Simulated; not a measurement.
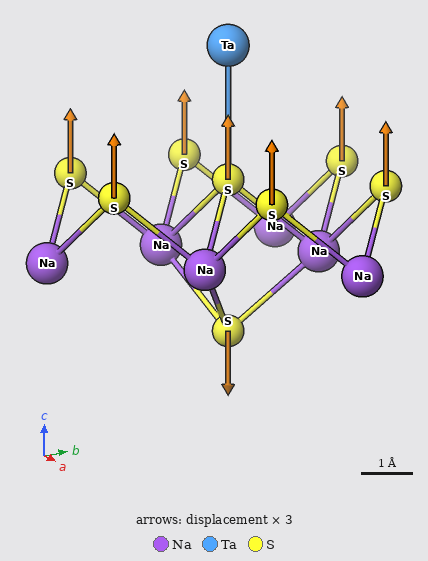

This is a relaxation of crystalline NaTaS₂ (built on the NbSnS2 type) (coarse preliminary run). The starting structure is drawn; orange arrows show the displacements (the part carried along by the change of the cell is left out), magnified 3 times.

Style: ball-and-stick. Shown: the atoms within 4.2 Å of the atom that moves most (axes of the cell of the calculation), slightly off an axis.

Case: NbSnS2 type (P6_3/mmc, No. 194).

Computed with an electronic-structure code, DFT PBE, scalar-relativistic, plane waves, PAW.

Input file:
```yaml
crystal:
  lattice:
    - [3.2418690007, 0.0, 0.0]
    - [-1.6209345004, 2.8075409104, 0.0]
    - [0.0, 0.0, 16.940810203]
  atoms:
    - { symbol: Na, position: [0.3333333333, 0.6666666667, 0.25] }
    - { symbol: Na, position: [0.6666666667, 0.3333333333, 0.75] }
    - { symbol: Ta, position: [0.0, 0.0, 0.0] }
    - { symbol: Ta, position: [0.0, 0.0, 0.5] }
    - { symbol: S, position: [0.0, 0.0, 0.16] }
    - { symbol: S, position: [0.0, 0.0, 0.66] }
    - { symbol: S, position: [0.0, 0.0, 0.34] }
    - { symbol: S, position: [0.0, 0.0, 0.84] }
basis:
  ecutwfc: 420
kpoints:
  mp_grid: { grid: [6, 6, 1] }
hamiltonian:
  xc: pbe
scf:
  occupations: { method: gaussian, width: 0.1 }
  lower_state_search: "off"
output:
  forces: true
  stress: true
  eigenvalues: true
relax:
  adjacent_minimum: "off"
  f_tol: 0.04
  max_steps: 70
  cell: { stress_tol: 0.4 }
```

Launched with:
```bash
dft run input.yaml --threads 1 --pin off --max-ram 2560MiB --backend cpu --events-out ev --progress --plain --runs-dir out
```

Q: Describe the change and its energy.

A: After 4 accepted moves (5 points after the start) the energy has fallen by 755 meV per atom. The largest force component goes from 5.2 to 0.031 eV/Å. Pressure: 1.90 GPa at the start and 0.32 GPa at the end. At 1 point the geometry stayed and the basis and grid were re-selected for the new cell (energy shift of 0.9 meV per atom at most each time). The largest moves relative to the cell, 0.44 Å, are those of S5, S6, S7 and S8. S7 goes along +c. Na and Ta stay in place. Cell: a = b 3.242 → 3.527 Å (+8.8 %), c 16.941 → 16.884 Å (−0.3 %). Volume +18.0 %. Among the contacts that change: Ta4–S7 2.711 → 2.260 Å, Na1–S5 2.414 → 2.827 Å, Na1–Na1 3.242 → 3.527 Å, Ta4–Ta4 3.242 → 3.527 Å. Bond angles that change, for instance: S5–Na1–S7 78.3° → 87.8°, Na1–S7–Na1 84.4° → 77.2°, S5–Na1–S5 84.4° → 77.2°. The space group stays P6_3/mmc (No. 194). Cost: 7.7 s on 1 thread of AMD EPYC 9R45 96-Core Processor (Zen 5), with other jobs on the host, peak memory 0.5 GiB.
